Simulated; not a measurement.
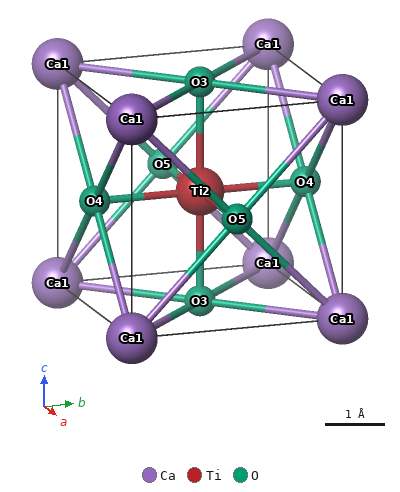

Figure 1. The input geometry of run 1 (ball-and-stick view of the cell of the calculation, seen slightly off an axis; atoms are numbered from 1 in the order of the input). An atom can appear more than once, as a periodic image.

# What a change does: band-structure calculation on CaTiO3

System: CaTiO3 (P4/mmm, 5 atoms in the cell).
Method of run 1: DFT, PBE, plane waves, PAW, no spin polarisation.

The structure was built on a prototype by a generator; it need not be a known phase. The geometry comes from this level: r2SCAN (a point of a series of strains). Text and figures count atoms from 1; the logs count them from 0 in places.

## The input, run 1
```yaml
crystal:
  lattice:
    - [3.8134981108, 0.0, 0.0]
    - [0.0, 3.8134981108, 0.0]
    - [0.0, 0.0, 3.8749898078]
  atoms:
    - { symbol: Ca, position: [0.0, 0.0, 0.0] }
    - { symbol: Ti, position: [0.5, 0.5, 0.5] }
    - { symbol: O, position: [0.5, 0.5, 0.0] }
    - { symbol: O, position: [0.5, 0.0, 0.5] }
    - { symbol: O, position: [0.0, 0.5, 0.5] }
kpoints:
  mp_grid: { grid: [6, 6, 6] }
  band_path:
    path: [[0.0, 0.0, 0.0], [0.0, 0.5, 0.0], [0.5, 0.5, 0.0], [0.5, 0.5, 0.5]]
    npoints: 1
hamiltonian:
  xc: pbe
scf:
  occupations: { method: fermi_dirac, width: 0.02 }
  n_extra_bands: 5
output:
  forces: true
  stress: true
  eigenvalues: true
```

Command:
```bash
dft run input.yaml --threads 2 --pin off --max-ram 29491MiB --backend cpu --events-out ev --progress --plain --runs-dir out
```

Hardware: 2 threads of AMD EPYC (Zen 3), 1656 GiB of memory available, shared host.

## Output, shortened to warnings, some set-up lines, iterations and results (run 1)
```
Basis set: ecut = 420 eV, 1093 PW (Γ), exchange–correlation on 54×54×54 points (8 copies of the dense FFT grid, shifted against one another)
Symmetry: 16 space group operations
k-points: 40 of 216
Initial density: superposition of atomic densities (neutral atoms: chi_scale 0, normalization atom), corrected by the library's trained network
[...]
SCF iter   1: F=—  HF=-6026.768916 eV  |F-HF|=—  |Δ(HF+E_count)|=         —  Δρ=2.12e-3  dr2=1.41e-3  ethr=1.77e-3  ⟨swp⟩=7.4  Hψ=5273  notcnv=0
SCF iter   2: F=—  HF=-6026.768900 eV  |F-HF|=—  |Δ(HF+E_count)|=   1.54e-5  Δρ=9.64e-4  dr2=2.22e-4  ethr=3.52e-6  ⟨swp⟩=2.0  Hψ=1699  notcnv=0  defer=11
SCF iter   3: F=—  HF=-6026.769032 eV  |F-HF|=—  |Δ(HF+E_count)|=   1.32e-4  Δρ=1.56e-4  dr2=1.17e-5  ethr=5.56e-7  ⟨swp⟩=2.4  Hψ=1399  notcnv=0  defer=11
SCF iter   4: F=—  HF=-6026.768468 eV  |F-HF|=—  |Δ(HF+E_count)|=   5.64e-4  Δρ=4.71e-5  dr2=1.19e-6  ethr=2.92e-8  ⟨swp⟩=2.0  Hψ=1710  notcnv=0  defer=11
SCF iter   5: F=-6026.768468 eV  HF=-6026.768468 eV  |F-HF|=4.03e-9  |Δ(HF+E_count)|=   3.24e-7  Δρ=1.66e-5  dr2=6.69e-8  ethr=2.98e-9  ⟨swp⟩=2.8  Hψ=1883  notcnv=0  defer=11
SCF iter   6: F=-6026.768468 eV  HF=-6026.768468 eV  |F-HF|=2.93e-9  |Δ(HF+E_count)|=   1.61e-8  Δρ=4.73e-6  dr2=9.91e-9  ethr=1.67e-10  ⟨swp⟩=5.7  Hψ=3876  notcnv=0
SCF 1 converged in 6 iterations: F = -6026.768468 eV  dr2 = 9.91e-9
NSCF: frozen V_eff on 4 k-points
SCF converged after 6 iterations
Free energy (F): -6026.768468 eV
Harris-Foulkes:  -6026.768468 eV  (|F-HF|=2.93e-9)
Internal energy: -6026.768468 eV  (E = F + TS)
E sigma→0 (E₀):  -6026.768468 eV
Fermi energy:    10.627921 eV
--- Per-component energies (eV) ---
  E_band       = -268.613198
  E_kinetic    = 1082.338707
  E_local      = -2430.518208  (includes V_loc(G=0)·N_el)
  E_nonlocal   = 209.203762
  E_hartree    = 895.314703
  E_xc         = -460.560738
  E_vxc        = -581.622041  (∫ρ·V_xc dr)
  E_paw        = -2377.789123  (= ΣΔE_a)
  E_vpaw       = -338.654770  (= ΣTr[D̂ρ^β])
  E_aug_tail   = 0.007560  (compensation charges beyond the density's cutoff)
  E_ewald      = -2944.765131
  E_smearing   = -0.000000  (= −TS)
  E_closure    = 0.000000  (closes the sum)
  Σ components = -6026.768468   (vs F -6026.768468, Δ=0.00e0)
--- Forces (eV/Å), atoms counted from 1 ---
  atom   1  Ca     0.00000000     0.00000000     0.00000000
  atom   2  Ti     0.00000000     0.00000000     0.00000000
  atom   3  O      0.00000000     0.00000000     0.00000000
  atom   4  O      0.00000000     0.00000000     0.00000000
  atom   5  O      0.00000000     0.00000000     0.00000000
  max |Σ_I F_I| component: 2.53e-29 eV/Å
--- Stress (GPa, compression-positive) ---
        8.693231       0.000000       0.000000
        0.000000       8.693231       0.000000
        0.000000       0.000000       4.363698
  P = ⅓ Tr σ = 7.2501 GPa (72.501 kbar)
```

For run 2 the input was changed thus:
```diff
-  xc: pbe
+  xc: r2scan
-  occupations: { method: fermi_dirac, width: 0.02 }
+  occupations: { method: fixed }
```

What does this change do to the results?

The total energies belong to different methods, so their difference says nothing on which is more stable or more accurate. The gap on the mesh goes from 1.92 to 2.32 eV. The pressure goes from 7.25 to 2.95 GPa. The functional changes from PBE to r2SCAN. The SCF takes 8 iterations against 6. The default cutoff goes from 420 to 500 eV with the change. The plane waves at Γ go from 1093 to 1383.

## Output, shortened to warnings, some set-up lines, iterations and results (run 2)
```
Basis set: ecut = 500 eV, 1383 PW (Γ), exchange–correlation on 120×120×120 points (64 copies of the dense FFT grid, shifted against one another)
Symmetry: 16 space group operations
k-points: 40 of 216
Initial density: superposition of atomic densities (neutral atoms: chi_scale 0, normalization atom), corrected by the library's trained network
[...]
SCF iter   1: F=—  HF=-6040.792127 eV  |F-HF|=—  |Δ(HF+E_count)|=         —  Δρ=1.96e-2  dr2=2.51e-1  dr2_τ=2.62e-1  ethr=1.77e-3  ⟨swp⟩=4.5  Hψ=4299  notcnv=0  defer=85
SCF iter   2: F=—  HF=-6040.899730 eV  |F-HF|=—  |Δ(HF+E_count)|=   1.08e-1  Δρ=8.19e-3  dr2=1.60e-2  dr2_τ=1.06e-2  ethr=6.28e-4  ⟨swp⟩=2.5  Hψ=2206  notcnv=0  defer=63
SCF iter   3: F=—  HF=-6040.898325 eV  |F-HF|=—  |Δ(HF+E_count)|=   1.41e-3  Δρ=3.45e-3  dr2=4.04e-3  dr2_τ=3.06e-4  ethr=4.00e-5  ⟨swp⟩=2.1  Hψ=1492  notcnv=0  defer=99
SCF iter   4: F=—  HF=-6040.897835 eV  |F-HF|=—  |Δ(HF+E_count)|=   4.89e-4  Δρ=1.13e-3  dr2=3.53e-4  dr2_τ=7.82e-5  ethr=1.01e-5  ⟨swp⟩=2.0  Hψ=1649  notcnv=0  defer=113
SCF iter   5: F=—  HF=-6040.897792 eV  |F-HF|=—  |Δ(HF+E_count)|=   4.31e-5  Δρ=2.19e-4  dr2=1.75e-5  dr2_τ=2.32e-6  ethr=8.82e-7  ⟨swp⟩=2.4  Hψ=1595  notcnv=0  defer=96
SCF iter   6: F=—  HF=-6040.897806 eV  |F-HF|=—  |Δ(HF+E_count)|=   1.38e-5  Δρ=6.60e-5  dr2=2.41e-6  dr2_τ=2.30e-7  ethr=4.39e-8  ⟨swp⟩=2.0  Hψ=1566  notcnv=0  defer=55
SCF iter   7: F=—  HF=-6040.897806 eV  |F-HF|=—  |Δ(HF+E_count)|=   1.02e-8  Δρ=3.87e-5  dr2=6.77e-7  dr2_τ=9.86e-8  ethr=6.03e-9  ⟨swp⟩=2.0  Hψ=1391  notcnv=0  defer=54
SCF iter   8: F=-6040.897806 eV  HF=-6040.897806 eV  |F-HF|=2.19e-8  |Δ(HF+E_count)|=   1.15e-7  Δρ=7.99e-6  dr2=3.67e-8  dr2_τ=2.59e-9  ethr=2.50e-10  ⟨swp⟩=9.0  Hψ=5748  …
SCF 1 converged in 8 iterations: F = -6040.897806 eV  dr2 = 3.67e-8
NSCF: frozen V_eff on 4 k-points
SCF converged after 8 iterations
Free energy (F): -6040.897806 eV
Harris-Foulkes:  -6040.897806 eV  (|F-HF|=2.19e-8)
Internal energy: -6040.897806 eV  (E = F + TS)
E sigma→0 (E₀):  -6040.897806 eV
Fermi energy:    9.350618 eV
--- Per-component energies (eV) ---
  E_band       = -306.679849
  E_kinetic    = 1085.076154
  E_local      = -2427.249066  (includes V_loc(G=0)·N_el)
  E_nonlocal   = 205.863277
  E_hartree    = 893.243869
  E_xc         = -454.636768
  E_vxc        = -650.622386  (∫ρ·V_xc dr)
  E_paw        = -2397.863710  (= ΣΔE_a)
  E_vpaw       = -347.808267  (= ΣTr[D̂ρ^β])
  E_aug_tail   = 0.003514  (compensation charges beyond the density's cutoff)
  E_vtau       = 41.567934  (kinetic-family band-sum trace: ∫τ·v_τ [+ j·A + Jᵃ·Aᵃ] dr)
  E_ewald      = -2944.765131
  E_core_change = -0.569945  (= ΣΔE_core)
  E_smearing   = -0.000000  (= −TS)
  E_closure    = -0.000000  (closes the sum)
  Σ components = -6040.897806   (vs F -6040.897806, Δ=0.00e0)
--- Forces (eV/Å), atoms counted from 1 ---
  atom   1  Ca     0.00000000    -0.00000000     0.00000000
  atom   2  Ti     0.00000000     0.00000000     0.00000000
  atom   3  O      0.00000000    -0.00000000     0.00000000
  atom   4  O      0.00000000     0.00000000     0.00000000
  atom   5  O      0.00000000     0.00000000     0.00000000
  max |Σ_I F_I| component: 4.46e-29 eV/Å
--- Stress (GPa, compression-positive) ---
        4.431880       0.000000       0.000000
        0.000000       4.431880       0.000000
        0.000000       0.000000      -0.001626
  P = ⅓ Tr σ = 2.9540 GPa (29.540 kbar)
```

## The two runs side by side

| quantity | run 1 | run 2 |
| --- | --- | --- |
| outcome | converged | converged |
| free energy per atom (eV) | −1205.3537 | −1208.1796 |
| gap on the mesh (eV) | 1.92 | 2.32 |
| pressure (GPa) | 7.25 | 2.95 |
| largest force (eV/Å) | 0.000 | 0.000 |
| SCF iterations | 6 | 8 |
| irreducible k-points | 40 | 40 |
| plane waves at Γ | 1093 | 1383 |
| wall time (shared host) | 1.6 s | 4.3 s |

For run 1: The cell is under a pressure of 7.3 GPa at this level, so it is not at its volume of zero pressure.
